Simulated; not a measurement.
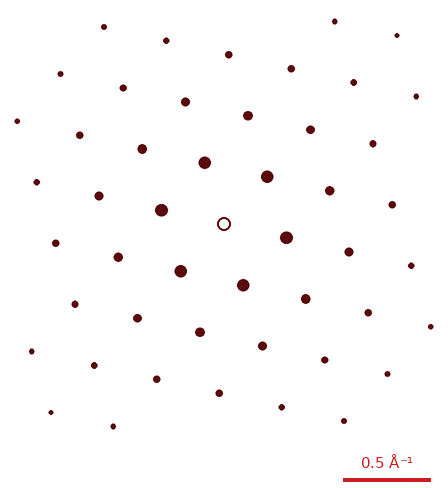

Kinematic zone-axis pattern, calculated for 120 keV electrons with B = 1 Å².

It belongs to EuCd, space group Pm-3m (No. 221), a = 3.83 Å. Structure: the input geometry of an electronic-structure calculation (not necessarily at equilibrium); the starting structure was generated, so it need not be a known form of this composition.

Which low-index zone axis gives this pattern?

Answer. The spots form a hexagonal net with both shortest vectors at d = 2.71 Å, 60.0° apart. They index as -1 1 0 and -1 0 1, so the zone axis is [111] (or an equivalent direction of <111>).

List the strongest reflections.

Answer. Strongest reflections with d > 0.83 Å, one of each family (|F|² from tabulated Gaussian fits of the electron scattering factors, times a small damping for the curvature of the Ewald sphere):

```csv
hkl,d (Å),I (strongest = 100)
1 0 -1,2.710,100
2 -1 -1,1.565,35
2 0 -2,1.355,24
3 -1 -2,1.024,10
3 0 -3,0.903,6
```

Run time: the run behind this (2 atoms in its input, 2 SCF iterations) took 13 s of wall time on 4 threads (processor not recorded). The command was `dft run input.yaml --threads 4 --pin off --max-ram 4096MiB --backend cpu --events-out ev --progress --plain --runs-dir out`. The program was a development build.
